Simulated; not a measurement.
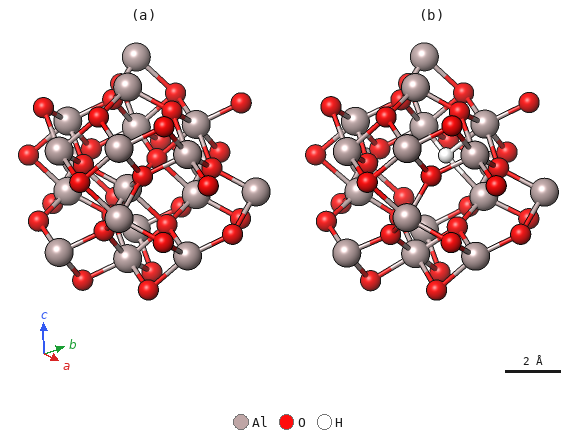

Left: perfect Al$_{2}$O$_{3}$. Right: the same region with a pair of point defects, after relaxing the atoms in a supercell of 120 sites. The picture is a ball-and-stick view of the atoms within 4.7 Å of one point, seen slightly off an axis.

Theory: DFT, PBEsol, PAW, plane waves. Settings: plane-wave cutoff 420 eV; k-point mesh 1 × 1 × 1; mesh shifted by (0.25, 0.25, 0.25); collinear spin. Fermi-Dirac smearing of 0.01 eV. A uniform background neutralises the charged cell. The axes drawn are those of the host's conventional cell.

### Which defect is it?

An oxygen atom is replaced by hydrogen and an aluminium atom is taken out (a vacancy), the two sites 1.9 Å apart.

The charge state of the cell is −1.

### What does the relaxation do around it?

In the host the O atom has 4 Al at 1.86 to 1.98 Å; the H atom ends with 3 Al at 1.78 to 2.06 Å. Around the empty Al site the host had 6 O at 1.86 to 1.98 Å; after relaxation the nearest atoms are 5 O at 2.00 to 2.13 Å, 1 H at 2.01 Å. Of the host's atoms, an aluminium atom moves furthest from its site, by 0.19 Å. The H atom itself moves about 0.16 Å from where it was put, the exact value depending on how a shift of the host is counted. The cell's net moment is 1.00 μB.

Limits of the set-up: the cell is charged, on a uniform background, and energies carry no finite-size correction.

The PBEsol relaxation behind this (119 atoms in its input) needed 12 s of wall time on one NVIDIA GB200 GPU, with 8 threads of Arm Neoverse V2. The command was `dft run in.yaml --threads 8 --pin off --max-ram 118750MiB --runs-dir r --events-out ev --progress --plain --backend cuda --devices 0, --max-vram 170GiB`. The machine was shared, so the time is rough. The program was a development build.
